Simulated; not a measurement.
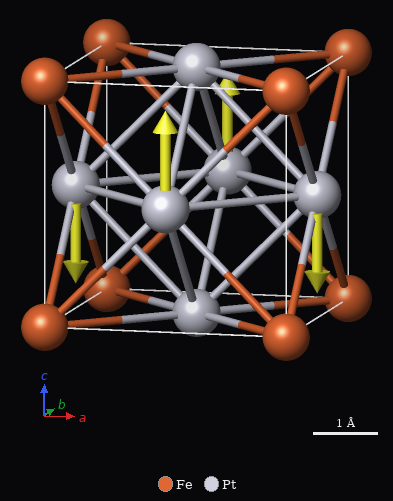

Normal modes of solid FePt3 (a generated structure), space group Pm-3m (No. 221), at the zone centre. The optical levels lie at 103 (×3), 147 (×3), 181 (×3) cm⁻¹. One mode is drawn. The yellow arrows give the relative displacements of the atoms. The picture is a ball-and-stick view of the cell of the calculation, seen slightly off an axis.

Computed with an electronic-structure code, DFT PBE, scalar-relativistic, plane waves, PAW. Set-up: plane-wave cutoff 420 eV; k-point mesh 12 × 12 × 12; occupations gaussian; smearing width 0.2 eV; collinear spin.

The frequencies depend somewhat on the k-mesh and the smearing.

### To which level does it belong?

The level at 103 cm⁻¹. This is the T₂u mode (triply degenerate; one member of the set is drawn), the lowest optical level, silent by symmetry (neither infrared- nor Raman-active). The Fe atoms stay at rest; atoms of one kind move against one another, with no net shift of their sublattice.

The PBE phonon run behind this took 6.9 min (wall time) on 4 threads of AMD EPYC 9R45 (Zen 5), with a peak memory of 4.3 GiB. The command was `dft run input.yaml --threads 4 --pin off --max-ram 8192MiB --backend cpu --events-out ev --progress --plain --runs-dir out`. The host was shared, and the program was a development build.
